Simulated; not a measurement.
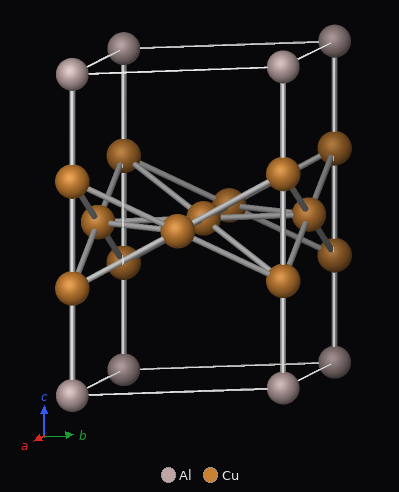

Ball-and-stick drawing of the structure, looking slightly off an axis. Thin lines show the conventional unit cell, with boundary atoms drawn in all their periodic places. Cell: a = 4.72 Å, b = 4.72 Å, c = 6.95 Å, α = 90.00°, β = 90.00°, γ = 120.00°.

The structure comes from a random cell made by a generator, so it need not be a real form of the compound. Earlier steps of the study, as a rule a relaxation of our own, may have changed the cell and positions, so they can lie some per cent off the listed ones. It went into a calculation with the program.

**Give a description of the structure.**

The material is AlCu$_{5}$. The lattice is primitive hexagonal and the space group P6/mmm (No. 191). It has 6 atoms to the cell (1 Al, 5 Cu). Numbers of contacts at bonding distance: Al 2 and Cu 8.

Setup: DFT PBE, scalar-relativistic, plane waves, PAW; 420 eV cutoff, Brillouin-zone sampling on a 12×12×6 mesh, Gaussian smearing of 0.1 eV, no spin polarisation.

**How large a gap does the method give, if there is one?**

No gap: in this calculation bands cross the Fermi level.

**What net charge does each kind of atom have (Bader)?**

Al +1.02 e; Cu -0.45 to -0.04 e.

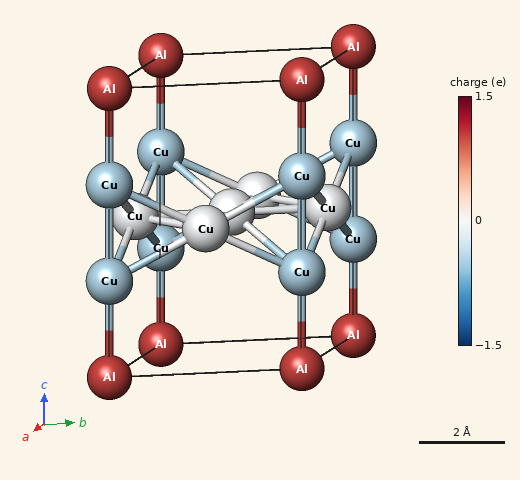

The atoms coloured by those charges. The run's cell of 6 atoms is drawn.

**Is this the optimised geometry for these settings?**

Yes. All forces vanish to within 0.01 eV/Å. The pressure is 0.0 GPa, close to zero.

The PBE single point behind this (6 atoms in its input) took 5.2 min of wall time on one thread of Intel Xeon at 2.5 GHz (Skylake/Cascade Lake), with a peak memory of 0.95 GiB. Launch command: `dft run input.yaml --threads 1 --pin off --max-ram 2560MiB --backend cpu --events-out ev --progress --plain --runs-dir out`. The host was shared, and the program was a development build.
